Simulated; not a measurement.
## Electronic structure of GdRh in real space

Input file:

```
crystal:
  lattice:
    - [3.4350017551, 0.0, 0.0]
    - [0.0, 3.4350017551, 0.0]
    - [0.0, 0.0, 3.4350017551]
  atoms:
    - { symbol: Gd, position: [0.0, 0.0, 0.0], spin: 7.77 }
    - { symbol: Rh, position: [0.5, 0.5, 0.5] }
basis:
  ecutwfc: 420
kpoints:
  mp_grid: { grid: [12, 12, 12] }
hamiltonian:
  xc: pbe
  hubbard: { sites: [{ species: Gd, l: f, u_eff: 6.0 }] }
scf:
  occupations: { method: gaussian, width: 0.1 }
  lower_state_search: "off"
output:
  forces: true
  stress: true
  eigenvalues: true
  populations: true
  write_density: true
  write_potential: true
  elf: true
  volumetric_format: npy
magnetization:
  spin_polarized: true
relax:
  adjacent_minimum: "off"
  f_tol: 0.005
  max_steps: 80
  cell: { stress_tol: 0.05 }
checkpoint:
  read: start.run
  write: ck
  compress: false
  write_wavefunctions: false
  write_every: 100000
```

Run with:

```sh
dft run input.yaml --threads 4 --pin off --max-ram 10240MiB --backend cpu --events-out ev --progress --plain --runs-dir out
```

Below, planes, directions and counts refer to the conventional cell (a = 3.47 Å, b = 3.47 Å, c = 3.47 Å, α = 90.00°, β = 90.00°, γ = 90.00°).

The fields are those of the relaxed geometry.

Space group Pm-3m; a generated structure, not necessarily the stable one; built by placing these elements on a known structure type; Hubbard U of 6 eV on Gd f only; spin-polarised.

Level of theory: DFT PBE+U, scalar-relativistic, plane waves, PAW.

Core electrons are frozen (PAW), and the valence fields are smoothed inside the atomic spheres.

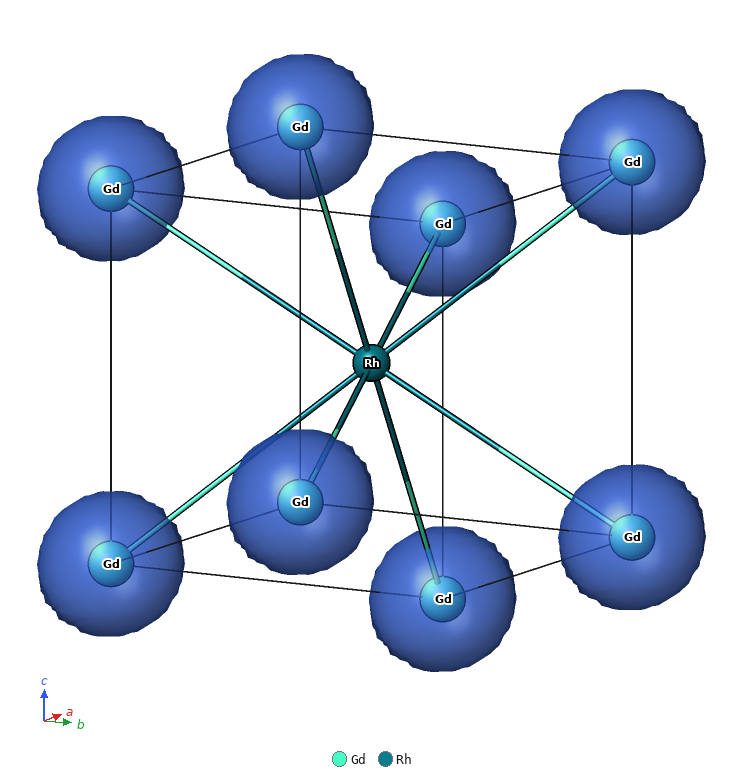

Figure 1. Isosurfaces of the spin density (up minus down) at +1.5 (blue) and −1.5 e/Å³ (red), seen at an oblique angle. Sticks mark near contacts.

Q: Where is the spin, and how is it ordered?

A: The largest spin moments sit on Gd: +7.1 μB in one cell of 2 atoms, with smaller moments on Rh (up to −0.15 μB): parallel main moments, as the calculation's own cell holds one site of this kind. The cell of the calculation (2 atoms) carries 7.1 μB of net spin moment. Only one sign reaches the isovalue.

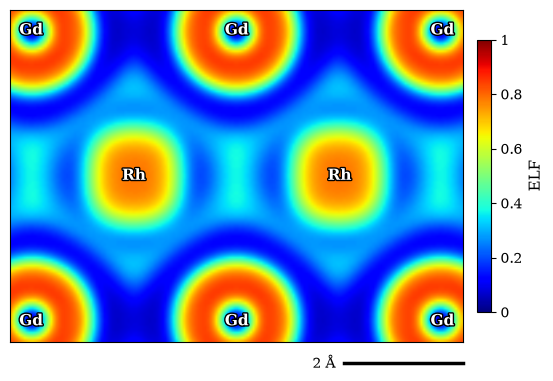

Figure 2. ELF on the (011) plane of the conventional cell.

Q: Read the bonding off the picture.

A: The section cuts through Gd and Rh sites. Gd–Rh (3.01 Å): the ELF is about 0.20 at the midpoint (no localised pair shows between them). The features right at Gd and Rh lie inside the PAW spheres, where the map follows smoothed inner orbitals and isn't to be read closely.

Q: Does the calculation make it a metal, or give it a gap?

A: It is gapless in this calculation (a metal or semimetal).

Time and hardware: the PBE+U cell relaxation behind this (2 atoms in its input) needed 14 s of wall time on 4 threads of Arm Neoverse V2, with a peak memory of 0.55 GiB. The host was shared, and the program was a development build.
